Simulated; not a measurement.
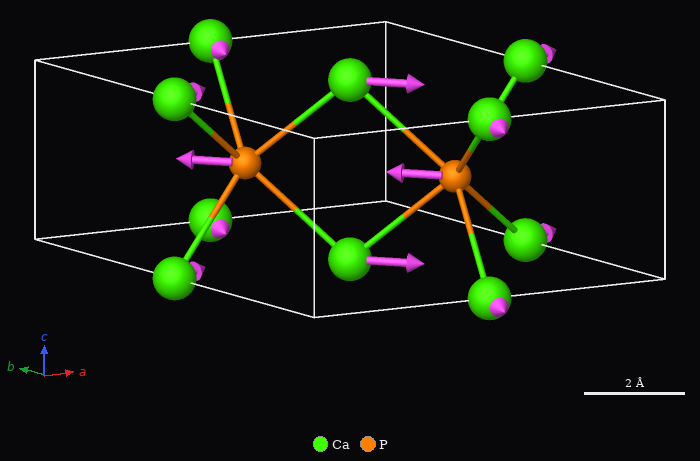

One vibrational mode of solid Ca$_{3}$P$_{2}$ (a generated structure) at the zone centre. The pink arrows give the relative displacements of the atoms. A ball-and-stick model of the cell of the calculation, seen from a free direction.

These are results of DFT PBE, scalar-relativistic, plane waves, PAW, not measurements.

The input:
```yaml
crystal:
  lattice:
    - [7.4873508209, 0.0, 0.0]
    - [-3.7436754104, 6.4842360179, 0.0]
    - [0.0, 0.0, 3.8205732946]
  atoms:
    - { symbol: Ca, position: [0.5, 0.5, 0.0] }
    - { symbol: Ca, position: [0.0, 0.5, 0.0] }
    - { symbol: Ca, position: [0.5, 0.0, 0.0] }
    - { symbol: P, position: [0.3333333333, 0.6666666667, 0.5] }
    - { symbol: P, position: [0.6666666667, 0.3333333333, 0.5] }
basis:
  ecutwfc: 420
kpoints:
  mp_grid: { grid: [6, 6, 10] }
hamiltonian:
  xc: pbe
scf:
  occupations: { method: fermi_dirac, width: 0.15 }
output:
  eigenvalues: true
phonons:
  method: dfpt
  eigenvectors: true
  qmesh: [1, 1, 2]
  temperatures: { t_max: 1000, t_step: 100 }
  qpath:
    path:
      - [[0.0, 0.0, 0.0], [0.5, 0.0, 0.0], [0.33333333, 0.33333333, 0.0], [0.0, 0.0, 0.0], [0.0, 0.0, 0.5], [0.5, 0.0, 0.5], [0.33333333, 0.33333333, 0.5], [0.0, 0.0, 0.5]]
      - [[0.5, 0.0, 0.5], [0.5, 0.0, 0.0]]
      - [[0.33333333, 0.33333333, 0.5], [0.33333333, 0.33333333, 0.0]]
    npoints: 8
```

Run as
```bash
dft run input.yaml --threads 1 --pin off --max-ram 2560MiB --backend cpu --events-out ev --progress --plain --runs-dir out
```

The frequencies depend somewhat on the k-mesh and the smearing.

> Describe the mode and give its frequency.

This is the E₁u mode (doubly degenerate; one member of the set is drawn) at 29.5 meV, optical level 6 of 8, counted from below, infrared-active by symmetry. The kinetic energy is shared as Ca 51 %, P 49 %. In this calculation the crystal has no gap, so free carriers would screen its infrared response.

The PBE phonon run behind this took 6 min of wall time on one thread of Arm Neoverse V2, with a peak memory of 1.6 GiB. The host was shared, so the time is rough. The program was a development build.
